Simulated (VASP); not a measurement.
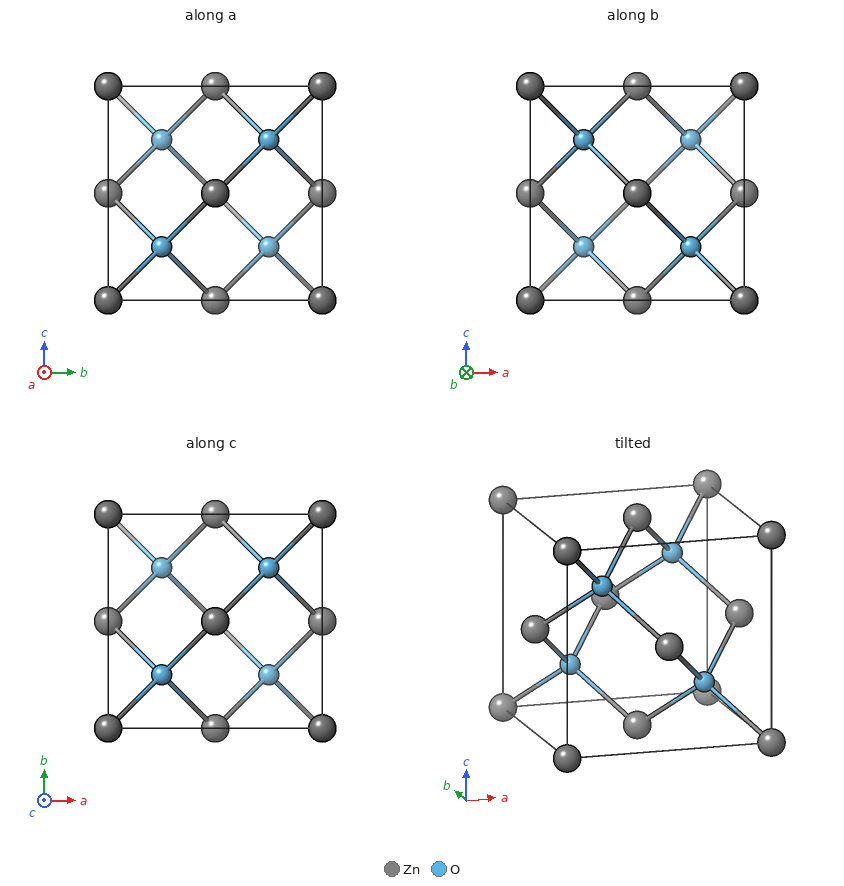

An orthographic ball-and-stick view of the structure, along the a axis, along the b axis, along the c axis and slightly off an axis. Atoms at the boundary of the conventional unit cell (the box) are drawn once for each face, edge or corner they touch.

Lattice parameters: a = 4.500 Å, b = 4.500 Å, c = 4.500 Å, α = 90.00°, β = 90.00°, γ = 90.00°. Put a along x and b in the xy plane.

Question: Write down what is shown as a POSCAR file.

Answer:
```
Zn O
1.0
     4.500    0.000    0.000
     0.000    4.500    0.000
     0.000    0.000    4.500
Zn O
4 4
Direct
  0.0000 0.0000 0.0000
  0.0000 0.5000 0.5000
  0.5000 0.0000 0.5000
  0.5000 0.5000 0.0000
  0.2500 0.2500 0.7500
  0.2500 0.7500 0.2500
  0.7500 0.2500 0.2500
  0.7500 0.7500 0.7500
```

Origin of the cell: a structure type filled with these elements by a generator (whether the compound takes this form wasn't checked). Relaxation method: VASP 6.6.1, DFT, LDA, plane waves, PAW.
